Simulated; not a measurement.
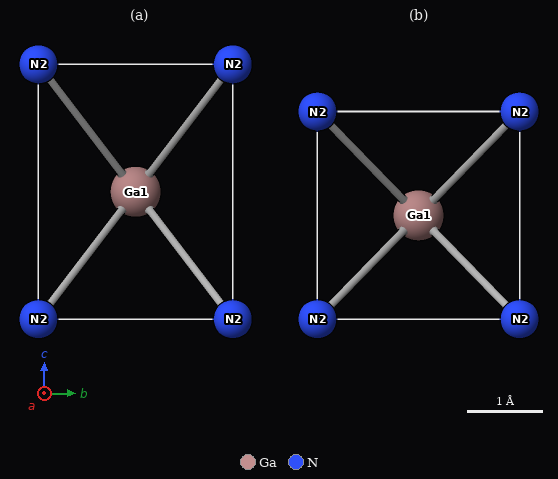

The structure of a crystal of GaN (built on the CuAu (L1_0)_123 type) (coarse preliminary run) before (left) and after (right) a relaxation, at one scale.

Style: ball-and-stick. Shown: the cell of the calculation, along the a axis.

Case: CuAu (L1_0) type (P4/mmm, No. 123).

All numbers below come from DFT PBE, scalar-relativistic, plane waves, PAW.

Input file:
```yaml
crystal:
  lattice:
    - [2.6141298017, 0.0, 0.0]
    - [0.0, 2.6141298017, 0.0]
    - [0.0, 0.0, 3.4263772758]
  atoms:
    - { symbol: Ga, position: [0.5, 0.5, 0.5] }
    - { symbol: "N", position: [0.0, 0.0, 0.0] }
basis:
  ecutwfc: 420
kpoints:
  mp_grid: { grid: [6, 6, 6] }
hamiltonian:
  xc: pbe
scf:
  occupations: { method: gaussian, width: 0.1 }
  lower_state_search: "off"
output:
  forces: true
  stress: true
  eigenvalues: true
relax:
  adjacent_minimum: "off"
  f_tol: 0.04
  max_steps: 70
  cell: { stress_tol: 0.4 }
```

Command:
```bash
dft run input.yaml --threads 1 --pin off --max-ram 2560MiB --backend cpu --events-out ev --progress --plain --runs-dir out
```

Q: Summarise the run.

A: No atom moves by more than 0.005 Å relative to the cell. The drawn cell changes as follows: a = b 2.614 → 2.718 Å (+4.0 %), c 3.426 → 2.791 Å (−18.5 %); the volume changes by −11.9 %. Near-neighbour distances that change, for instance: Ga1–N2 2.520 → 2.375 Å. The space group, which depends on the tolerance, stays P4/mmm (No. 123). After 7 accepted moves (9 points after the start) the energy has fallen by 0.747 eV per cell of the calculation. All forces vanish by symmetry, so only the cell relaxes. The pressure goes from −4.97 to −0.01 GPa. The SCF was repeated twice at an unchanged geometry on a basis and grid sized afresh for the cell, which shifted the energy by 0.1 meV per cell of the calculation at most. Cost: 5.3 s on 1 thread of Intel(R) Xeon(R) 6975P-C (Granite Rapids), with other jobs on the host, peak memory 0.33 GiB.

Limits of the set-up: the k-point mesh may be coarse for a cell with partly filled bands.
